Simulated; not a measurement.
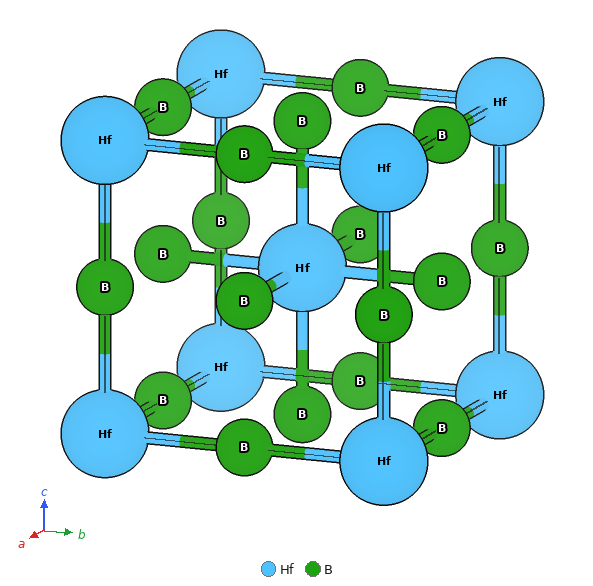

The crystal in a ball-and-stick representation, seen slightly off an axis. The edges of the conventional unit cell are marked. Cell: a = 4.56 Å, b = 4.56 Å, c = 4.56 Å, α = 90.00°, β = 90.00°, γ = 90.00°.

Provenance: a random cell made by a generator, so it need not be a real form of the compound. Earlier steps of the study may have refined or changed the cell and positions. It was the input of a calculation with the program.

What is this?

Answer. Its composition is HfB$_{3}$. Space group: Im-3m (No. 229). Lattice: body-centred cubic. The cell comprises 2 formula units: 2 Hf, 6 B. Hf is coordinated by six B in an octahedral arrangement at about 2.3 Å. B is linked to two Hf in a linear arrangement at about 2.3 Å. The bonds build a three-dimensional framework.

The calculation used DFT PBE, scalar-relativistic, plane waves, PAW, with wavefunction cutoff 420 eV, k-points about 0.14 Å⁻¹ apart, Gaussian smearing of 0.1 eV, no spin polarisation.

Is the electronic structure metallic or gapped?

Answer. No gap: in this calculation bands cross the Fermi level.

What net charge does each kind of atom have (Bader)?

Answer. Hf +1.56 e; B -0.52 e.

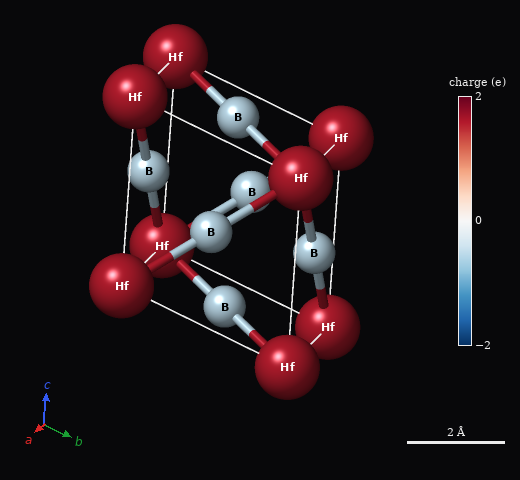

The atoms coloured by those charges. The run's cell of 4 atoms is drawn, so axes and origin can differ from the first picture.

Are forces and stress small enough to call this relaxed?

Answer. Yes. All forces vanish to within 0.01 eV/Å. The pressure is 0.0 GPa, close to zero.

Run time: the PBE single point behind this (4 atoms in its input) took 48 s of wall time on one thread of Intel Xeon at 2.7 GHz, with a peak memory of 0.44 GiB. Launch command: `dft run input.yaml --threads 1 --pin off --max-ram 2560MiB --backend cpu --events-out ev --progress --plain --runs-dir out`. The host was shared with other jobs. The program was a development build.
